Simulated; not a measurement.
**Run report: TaC, geometry relaxation (part 1 of 2)**

System: TaC (Fm-3m, 2 atoms in the cell).
Method: DFT, PBE, PAW with the program's default frozen-core files, scalar-relativistic, no spin polarisation.

The structure was built on a prototype by a generator; it need not be a known phase. It belongs to a series of runs on one base structure; here: cell relaxed at zero pressure. Figures and captions count atoms from 1; the log counts them from 0 in places.

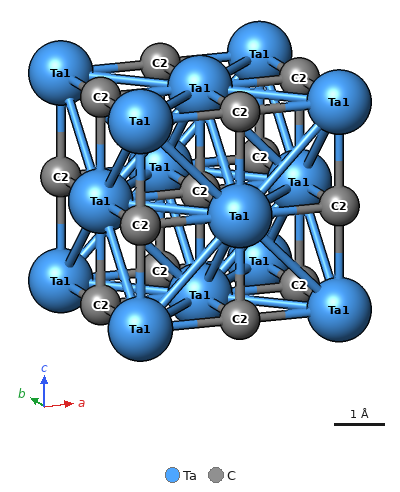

The structure as given in the input (ball-and-stick view of the cell 4 times as large as that of the calculation, set on its symmetry axes, seen slightly off an axis; atoms are numbered from 1 in the order of the input).

## The input
```yaml
crystal:
  lattice:
    - [0.0, 2.15443469, 2.15443469]
    - [2.15443469, 0.0, 2.15443469]
    - [2.15443469, 2.15443469, 0.0]
  atoms:
    - { symbol: Ta, position: [0.0, 0.0, 0.0] }
    - { symbol: C, position: [0.5, 0.5, 0.5] }
kpoints:
  mp_grid: { grid: [16, 16, 16] }
scf:
  occupations: { method: fermi_dirac, width: 0.05 }
hamiltonian:
  xc: pbe
  pseudopotentials: { kind: paw }
output:
  forces: true
  stress: true
relax:
  f_tol: 0.005
  max_steps: 40
  cell: {}
```

Hardware: 1 thread of Arm Neoverse V2, 112 GiB of memory available, shared host.

Launched with:
```bash
dft run input.yaml --threads 1 --pin off --max-ram 3584MiB --backend cpu --events-out ev --progress --plain --runs-dir out
```

## Log
```
Engine: dft, aarch64-unknown-linux-gnu
Pseudopotentials: kind: paw
Pseudopotential: Ta, paw, valence charge 13, recommended cutoff 420 eV (normal), Ta.paw
Pseudopotential: C, paw, valence charge 4, recommended cutoff 420 eV (normal), C.paw
Functional definition: PBE
  parameter kappa = 0.804
  parameter beta = 0.06672455060314922
  exchange = pbe_x(kappa = kappa, mu = beta*pi^2/3)
  correlation = pbe_c(beta = beta)
Crystal: 2 atoms, lattice volume = 20.000 Å³
Basis set: ecut = 420 eV, 387 PW (Γ), exchange–correlation on 48×48×48 points (8 copies of the dense FFT grid, shifted against one another)
Bands: 13, of which v1, the nominal top of the filled ones, is band 9 counted from 1 (8 counted from 0)
Symmetry: 48 space group operations
Space group: Fm-3m (ITA 225), of the structure as read, at distance tolerance 2.7e-5 Å
k-points: 145 of 4096
Non-local potential: Ta, projectors of the file, l = 0: 3, l = 1: 2, l = 2: 2, l = 3: 1
Non-local potential: C, projectors of the file, l = 0: 2, l = 1: 2, l = 2: 1
PAW form: soft (Blöchl's): semilocal exchange-correlation on the pseudo side does not see the compensation charge
PAW one-centre angular grid: Ta, 590 points (default); XC on 64 Gauss nodes
PAW one-centre angular grid: C, 110 points (default); XC on 64 Gauss nodes
Initial density: superposition of atomic densities (neutral atoms: chi_scale 0, normalization atom), corrected by the library's trained network
Initial wavefunctions: pseudopotential atomic-orbital guess
Functional: x = pbe(κ = 0.804, μ = 0.2195149727645171), c = pbe(β = 0.06672455060314922)
SCF iter   1: F=—  HF=-10184.072106 eV  |F-HF|=—  |Δ(HF+E_count)|=         —  Δρ=1.95e-3  dr2=2.26e-4  ethr=1.77e-3  ⟨swp⟩=5.8  Hψ=10225  notcnv=0
preconditioner: auto → none  [metal: Δε(μ)=0.056 eV  Ē_g=11.284 eV  σ=0.050 eV  W_gap=0.27  n_scr=8 (ndim 8)  ℏωp=24.9 eV  f_vac=0.000  D(μ)=0.31/eV (n_scr^D=0)  sad-step TF]
SCF iter   2: F=—  HF=-10184.072188 eV  |F-HF|=—  |Δ(HF+E_count)|=   8.20e-5  Δρ=1.20e-3  dr2=1.03e-4  ethr=1.33e-6  ⟨swp⟩=2.3  Hψ=4037  notcnv=0
SCF iter   3: F=—  HF=-10184.072300 eV  |F-HF|=—  |Δ(HF+E_count)|=   1.12e-4  Δρ=2.90e-4  dr2=8.10e-6  ethr=6.08e-7  ⟨swp⟩=2.3  Hψ=2656  notcnv=0
SCF iter   4: F=—  HF=-10184.072296 eV  |F-HF|=—  |Δ(HF+E_count)|=   4.17e-6  Δρ=1.03e-4  dr2=7.62e-7  ethr=4.77e-8  ⟨swp⟩=2.8  Hψ=3199  notcnv=0
iter 5 did not close the SCF: its close was put off for the readings that it lacked (scf_convergence_deferred on its scf_iter line)
SCF iter   5: F=-10184.072296 eV  HF=-10184.072296 eV  |F-HF|=3.50e-9  |Δ(HF+E_count)|=   1.83e-8  Δρ=5.86e-6  dr2=2.51e-9  ethr=4.48e-9  ⟨swp⟩=2.6  Hψ=3048  notcnv=0
SCF iter   6: F=-10184.072296 eV  HF=-10184.072296 eV  |F-HF|=3.67e-10  |Δ(HF+E_count)|=   4.23e-9  Δρ=2.80e-6  dr2=5.92e-10  ethr=1.48e-11  ⟨swp⟩=1.8  Hψ=5152  notcnv=0
SCF 1 converged in 6 iterations: F = -10184.072296 eV  dr2 = 5.92e-10
  greatest PAW one-centre occupation: 1.000 electrons in one spin orbital (limit 2), on the Ta atom at site 0 (counted from 0), in its partial waves of l = 0
relax step   1: F+E_penalty+E_count = -10184.07229580 eV  Δ(F+E_penalty+E_count) = +0.000e0 eV  max|allowed force component| = 2.662e-30 eV/Å  Δτ_max = 0.0000 Å  P = +46.821 GPa  Ω = 20.000 Å³  (6 SCF iters, dr2 threshold 1.00e-7 eV, accepted)
Crystal: 2 atoms, lattice volume = 23.070 Å³
Basis set: ecut = 420 eV, 459 PW (Γ), exchange–correlation on 48×48×48 points (8 copies of the dense FFT grid, shifted against one another)
Initial density: handed on by an earlier stage of this run
Initial wavefunctions: those handed on with the density
iter 1 solved again at ethr=1.52e-3 eV; its pass at ethr=3.10e-3 eV (dr2=2.58e-1 eV) is discarded
SCF iter   1: F=—  HF=-10184.425517 eV  |F-HF|=—  |Δ(HF+E_count)|=         —  Δρ=3.03e-2  dr2=2.60e-1  ethr=1.52e-3  ⟨swp⟩=1.0  Hψ=12778  notcnv=0
preconditioner: auto → none  [metal: Δε(μ)=0.059 eV  Ē_g=9.832 eV  σ=0.050 eV  W_gap=0.28  n_scr=8 (ndim 8)  ℏωp=23.2 eV  f_vac=0.000  D(μ)=0.45/eV (n_scr^D=0)]
SCF iter   2: F=—  HF=-10184.368527 eV  |F-HF|=—  |Δ(HF+E_count)|=   5.70e-2  Δρ=1.03e-2  dr2=3.27e-2  ethr=1.52e-3  ⟨swp⟩=2.2  Hψ=2852  notcnv=0
SCF iter   3: F=—  HF=-10184.361567 eV  |F-HF|=—  |Δ(HF+E_count)|=   6.96e-3  Δρ=1.30e-3  dr2=2.89e-4  ethr=1.92e-4  ⟨swp⟩=2.0  Hψ=3047  notcnv=0
SCF iter   4: F=—  HF=-10184.361602 eV  |F-HF|=—  |Δ(HF+E_count)|=   3.55e-5  Δρ=2.01e-4  dr2=5.53e-6  ethr=1.70e-6  ⟨swp⟩=2.4  Hψ=2644  notcnv=0
SCF iter   5: F=—  HF=-10184.361603 eV  |F-HF|=—  |Δ(HF+E_count)|=   5.38e-7  Δρ=1.68e-5  dr2=1.98e-8  ethr=3.25e-8  ⟨swp⟩=2.4  Hψ=2739  notcnv=0
SCF iter   6: F=-10184.361603 eV  HF=-10184.361603 eV  |F-HF|=1.91e-10  |Δ(HF+E_count)|=   3.03e-8  Δρ=1.41e-6  dr2=3.27e-10  ethr=1.17e-10  ⟨swp⟩=2.0  Hψ=6228  notcnv=0
SCF 2 converged in 6 iterations: F = -10184.361603 eV  dr2 = 3.27e-10
  greatest PAW one-centre occupation: 0.999 electrons in one spin orbital (limit 2), on the Ta atom at site 0 (counted from 0), in its partial waves of l = 0
relax step   2: F+E_penalty+E_count = -10184.36160286 eV  Δ(F+E_penalty+E_count) = -2.893e-1 eV  max|allowed force component| = 1.104e-29 eV/Å  Δτ_max = 0.0000 Å  P = -9.363 GPa  Ω = 23.070 Å³  energy of the carried Pulay correction = -6.500e-3 eV  (6 SCF iters, dr2 threshold 2.00e-7 eV, accepted)
Crystal: 2 atoms, lattice volume = 22.495 Å³
iter 1 solved again at ethr=3.78e-5 eV; its pass at ethr=3.10e-3 eV (dr2=6.42e-3 eV) is discarded
SCF iter   1: F=—  HF=-10184.384309 eV  |F-HF|=—  |Δ(HF+E_count)|=         —  Δρ=4.83e-3  dr2=6.30e-3  ethr=3.78e-5  ⟨swp⟩=1.1  Hψ=11405  notcnv=0
preconditioner: auto → none  [metal: Δε(μ)=0.048 eV  Ē_g=10.183 eV  σ=0.050 eV  W_gap=0.23  n_scr=8 (ndim 8)  ℏωp=23.5 eV  f_vac=0.000  D(μ)=0.36/eV (n_scr^D=0)]
SCF iter   2: F=—  HF=-10184.382940 eV  |F-HF|=—  |Δ(HF+E_count)|=   1.37e-3  Δρ=1.62e-3  dr2=7.69e-4  ethr=3.71e-5  ⟨swp⟩=2.1  Hψ=2250  notcnv=0
SCF iter   3: F=—  HF=-10184.382769 eV  |F-HF|=—  |Δ(HF+E_count)|=   1.71e-4  Δρ=2.15e-4  dr2=7.71e-6  ethr=4.52e-6  ⟨swp⟩=2.0  Hψ=2250  notcnv=0
SCF iter   4: F=—  HF=-10184.382770 eV  |F-HF|=—  |Δ(HF+E_count)|=   5.78e-7  Δρ=3.83e-5  dr2=1.94e-7  ethr=4.54e-8  ⟨swp⟩=2.3  Hψ=2450  notcnv=0
iter 5 did not close the SCF: its close was put off for the readings that it lacked (scf_convergence_deferred on its scf_iter line)
SCF iter   5: F=-10184.382770 eV  HF=-10184.382770 eV  |F-HF|=4.44e-10  |Δ(HF+E_count)|=   6.64e-8  Δρ=3.24e-6  dr2=1.05e-9  ethr=1.14e-9  ⟨swp⟩=2.4  Hψ=2834  notcnv=0
SCF iter   6: F=-10184.382770 eV  HF=-10184.382770 eV  |F-HF|=2.91e-11  |Δ(HF+E_count)|=  8.51e-10  Δρ=4.61e-7  dr2=4.90e-11  ethr=6.15e-12  ⟨swp⟩=1.2  Hψ=5155  notcnv=0
SCF 3 converged in 6 iterations: F = -10184.382770 eV  dr2 = 4.90e-11
relax step   3: F+E_penalty+E_count = -10184.38276989 eV  Δ(F+E_penalty+E_count) = -2.117e-2 eV  max|allowed force component| = 2.005e-30 eV/Å  Δτ_max = 0.0000 Å  P = -1.621 GPa  Ω = 22.495 Å³  energy of the carried Pulay correction = -5.353e-3 eV  (6 SCF iters, dr2 threshold 2.00e-7 eV, accepted)
Crystal: 2 atoms, lattice volume = 22.385 Å³
Basis set: ecut = 420 eV, 411 PW (Γ), exchange–correlation on 48×48×48 points (8 copies of the dense FFT grid, shifted against one another)
iter 1 solved again at ethr=1.48e-6 eV; its pass at ethr=3.10e-3 eV (dr2=2.51e-4 eV) is discarded
SCF iter   1: F=—  HF=-10184.383621 eV  |F-HF|=—  |Δ(HF+E_count)|=         —  Δρ=9.62e-4  dr2=2.49e-4  ethr=1.48e-6  ⟨swp⟩=2.1  Hψ=11689  notcnv=0
preconditioner: auto → none  [metal: Δε(μ)=0.049 eV  Ē_g=10.214 eV  σ=0.050 eV  W_gap=0.24  n_scr=8 (ndim 8)  ℏωp=23.5 eV  f_vac=0.000  D(μ)=0.35/eV (n_scr^D=0)]
SCF iter   2: F=—  HF=-10184.383566 eV  |F-HF|=—  |Δ(HF+E_count)|=   5.47e-5  Δρ=3.06e-4  dr2=2.71e-5  ethr=1.46e-6  ⟨swp⟩=2.0  Hψ=2187  notcnv=0
SCF iter   3: F=—  HF=-10184.383559 eV  |F-HF|=—  |Δ(HF+E_count)|=   7.75e-6  Δρ=5.27e-5  dr2=6.00e-7  ethr=1.60e-7  ⟨swp⟩=2.0  Hψ=2172  notcnv=0
iter 4 did not close the SCF: its close was put off for the readings that it lacked (scf_convergence_deferred on its scf_iter line)
SCF iter   4: F=-10184.383559 eV  HF=-10184.383559 eV  |F-HF|=3.21e-9  |Δ(HF+E_count)|=   6.92e-8  Δρ=8.91e-6  dr2=1.29e-8  ethr=3.53e-9  ⟨swp⟩=2.0  Hψ=2376  notcnv=0
iter 5 did not close the SCF: its close was put off for the readings that it lacked (scf_convergence_deferred on its scf_iter line)
SCF iter   5: F=-10184.383559 eV  HF=-10184.383559 eV  |F-HF|=2.44e-10  |Δ(HF+E_count)|=   1.27e-9  Δρ=1.39e-6  dr2=4.34e-10  ethr=7.57e-11  ⟨swp⟩=2.1  Hψ=2906  notcnv=0
SCF iter   6: F=-10184.383559 eV  HF=-10184.383559 eV  |F-HF|=3.09e-11  |Δ(HF+E_count)|=  5.46e-12  Δρ=3.45e-7  dr2=2.50e-11  ethr=2.55e-12  ⟨swp⟩=1.0  Hψ=4981  notcnv=0
SCF 4 converged in 6 iterations: F = -10184.383559 eV  dr2 = 2.50e-11
relax step   4: F+E_penalty+E_count = -10184.38355851 eV  Δ(F+E_penalty+E_count) = -7.886e-4 eV  max|allowed force component| = 1.660e-30 eV/Å  Δτ_max = 0.0000 Å  P = -0.022 GPa  Ω = 22.385 Å³  energy of the carried Pulay correction = -5.130e-3 eV  (6 SCF iters, dr2 threshold 2.00e-7 eV, accepted)
Initial wavefunctions: pseudopotential atomic-orbital guess (no wavefunctions were taken with the density)
iter 1 solved again at ethr=2.22e-7 eV; its pass at ethr=3.10e-3 eV (dr2=3.78e-5 eV) is discarded
SCF iter   1: F=—  HF=-10184.391448 eV  |F-HF|=—  |Δ(HF+E_count)|=         —  Δρ=8.40e-4  dr2=2.17e-5  ethr=2.22e-7  ⟨swp⟩=2.9  Hψ=14661  notcnv=0
preconditioner: auto → none  [metal: Δε(μ)=0.050 eV  Ē_g=10.210 eV  σ=0.050 eV  W_gap=0.24  n_scr=8 (ndim 8)  ℏωp=23.5 eV  f_vac=0.000  D(μ)=0.35/eV (n_scr^D=0)]
SCF iter   2: F=—  HF=-10184.391553 eV  |F-HF|=—  |Δ(HF+E_count)|=   1.05e-4  Δρ=4.10e-4  dr2=3.62e-6  ethr=1.28e-7  ⟨swp⟩=2.1  Hψ=2436  notcnv=0
SCF iter   3: F=—  HF=-10184.391593 eV  |F-HF|=—  |Δ(HF+E_count)|=   3.95e-5  Δρ=5.04e-5  dr2=5.86e-8  ethr=2.13e-8  ⟨swp⟩=2.1  Hψ=2554  notcnv=0
SCF iter   4: F=—  HF=-10184.391591 eV  |F-HF|=—  |Δ(HF+E_count)|=   1.60e-6  Δρ=2.53e-6  dr2=5.32e-10  ethr=3.45e-10  ⟨swp⟩=2.0  Hψ=2580  notcnv=0
SCF iter   5: F=—  HF=-10184.391591 eV  |F-HF|=—  |Δ(HF+E_count)|=  2.71e-10  Δρ=5.81e-7  dr2=2.33e-11  ethr=3.13e-12  ⟨swp⟩=2.1  Hψ=2986  notcnv=0
SCF iter   6: F=-10184.391591 eV  HF=-10184.391591 eV  |F-HF|=1.82e-12  |Δ(HF+E_count)|=  7.28e-12  Δρ=3.01e-8  dr2=1.29e-13  ethr=1.00e-12  ⟨swp⟩=5.0  Hψ=6881  notcnv=0
SCF 5 converged in 6 iterations: F = -10184.391591 eV  dr2 = 1.29e-13
relax step   5: F+E_penalty+E_count = -10184.39159114 eV  Δ(F+E_penalty+E_count) = -8.033e-3 eV  max|allowed force component| = 1.709e-30 eV/Å  Δτ_max = 0.0000 Å  P = +0.371 GPa  Ω = 22.385 Å³  stress off target by 3.71e-1 GPa  SCF on the basis re-selected at this cell (its energy is not comparable with the rows above)  (6 SCF iters)
basis re-selected at this cell: Δ(F+E_penalty+E_count) = -8.033e-3 eV, ΔP = +0.393 GPa vs the last step (what re-selecting the basis moved, of the pressure what is left beyond the Pulay correction that the steps carried, after the strain that the cell walked since its last selection, with what the two solves' SCF thresholds leave and, on support functions, any second-order correction that the steps lacked; it is no measure of the basis error at this ecutwfc). This SCF's stress stands 3.71e-1 GPa from its target on what of the cell is left free (relax.cell.stress_tol is 5.00e-2 GPa) and its largest allowed force component is 1.71e-30 eV/Å (relax.f_tol is 5.00e-3 eV/Å): not within both, so this SCF does not close the relaxation
Crystal: 2 atoms, lattice volume = 22.410 Å³
iter 1 solved again at ethr=7.91e-8 eV; its pass at ethr=3.10e-3 eV (dr2=1.35e-5 eV) is discarded
```

Time and hardware: the run behind this (2 atoms in its input) took 16 s of wall time on one thread of Arm Neoverse V2. The machine was shared, so the time is rough. The program was a development build.
